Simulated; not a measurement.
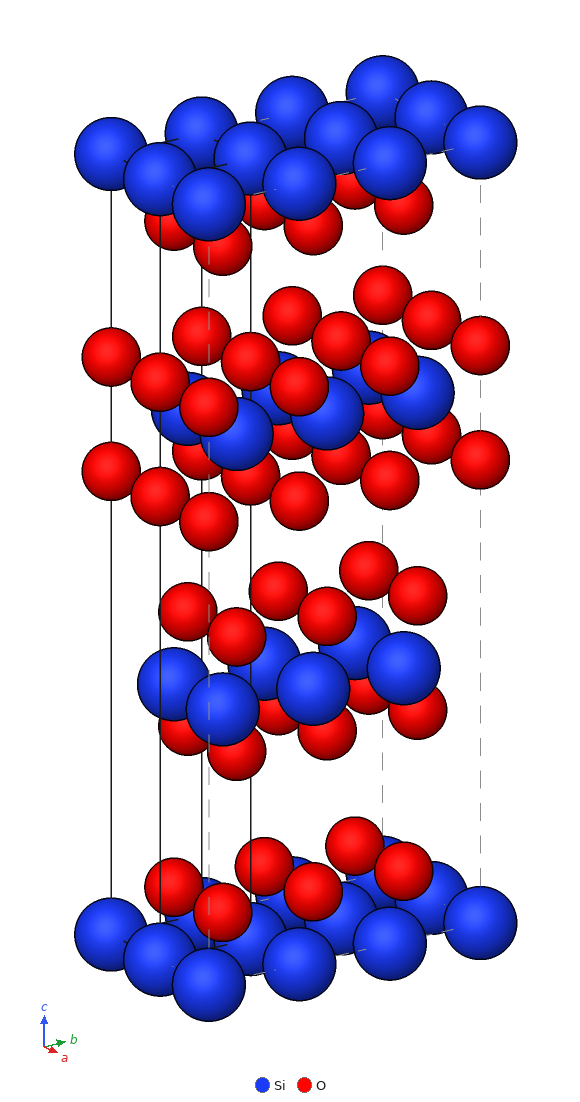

Shown here is a spheres-only view of the crystal, taken slightly off an axis. A block of 2×3×1 cells is shown, with one conventional unit cell in solid outline.

SiO2, space group R3m (No. 160), a = 2.60 Å, b = 2.60 Å, c = 14.60 Å, α = 90.00°, β = 90.00°, γ = 120.00°.

Setup: DFT, r2SCAN+rVV10, plane waves, PAW; 500 eV cutoff, k-points about 0.24 Å⁻¹ apart, Fermi-Dirac smearing of 0.03 eV, no spin polarisation.

Is the electronic structure metallic or gapped?

An insulator at this level, with a gap of 3.93 eV, indirect; the smallest direct gap is 4.43 eV.

What is the pressure at this volume?

The computed pressure is 0.0 GPa, close to zero.

Its origin is a structure type filled with these elements by a generator (whether the compound takes this form wasn't checked). Earlier steps of the study, as a rule a relaxation of our own, may have changed the cell and positions, so they can lie some per cent off the listed ones. A calculation with the program used it as input.

The r2SCAN+rVV10 single point behind this (3 atoms in its input) took 13 s (wall time) on 2 threads of Arm Neoverse V2, with a peak memory of 0.5 GiB. Command: `dft run input.yaml --threads 2 --pin off --max-ram 2211MiB --backend cpu --events-out ev --progress --plain --runs-dir out`. The host was shared, and the program was a development build.
